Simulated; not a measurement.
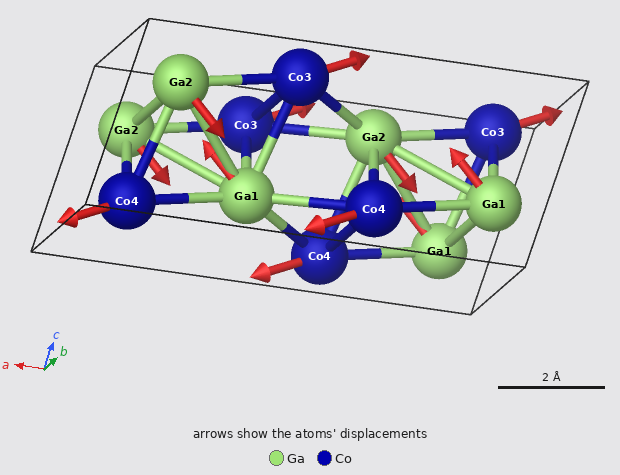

One vibrational mode of crystalline GaCo (a generated structure) at the zone centre. The red arrows give the relative displacements of the atoms. The picture is a ball-and-stick view of the conventional cell (2 times the calculation's cell), seen from a free direction. Lengths and directions refer to the drawn axes.

These are results of DFT PBE, scalar-relativistic, plane waves, PAW, not measurements.

The input:
```yaml
crystal:
  lattice:
    - [4.5138750614, -1.380106634, -0.0251897205]
    - [4.5138750614, 1.380106634, -0.0251897205]
    - [-1.2875750237, 0.0, 3.9734932088]
  atoms:
    - { symbol: Ga, position: [0.115969148, 0.115969148, 0.3035082652] }
    - { symbol: Ga, position: [0.884030852, 0.884030852, 0.6964917348] }
    - { symbol: Co, position: [0.6287815592, 0.6287815592, 0.8094583179], spin: 0.58 }
    - { symbol: Co, position: [0.3712184408, 0.3712184408, 0.1905416821], spin: 0.58 }
basis:
  ecutwfc: 420
kpoints:
  mp_grid: { grid: [18, 18, 12] }
hamiltonian:
  xc: pbe
scf:
  occupations: { method: gaussian, width: 0.2 }
output:
  eigenvalues: true
  populations: true
magnetization:
  spin_polarized: true
phonons:
  method: dfpt
  eigenvectors: true
```

Run as
```bash
dft run input.yaml --threads 4 --pin off --max-ram 8192MiB --backend cpu --events-out ev --progress --plain --runs-dir out
```

The frequencies depend somewhat on the k-mesh and the smearing.

> What mode is this, and where does it lie in the spectrum?

This is the A_g mode at 134 cm⁻¹, optical level 3 of 9, counted from below, Raman-active by symmetry. Atoms of one kind move against one another, with no net shift of any sublattice; the kinetic energy is shared as Co 56 %, Ga 44 %.

The run behind this (3 SCF iterations) took 20 min (wall time) on 4 threads of Intel Xeon 6975P-C (Granite Rapids), with a peak memory of 6.4 GiB. The host was shared, so the time is rough. The program was a development build.
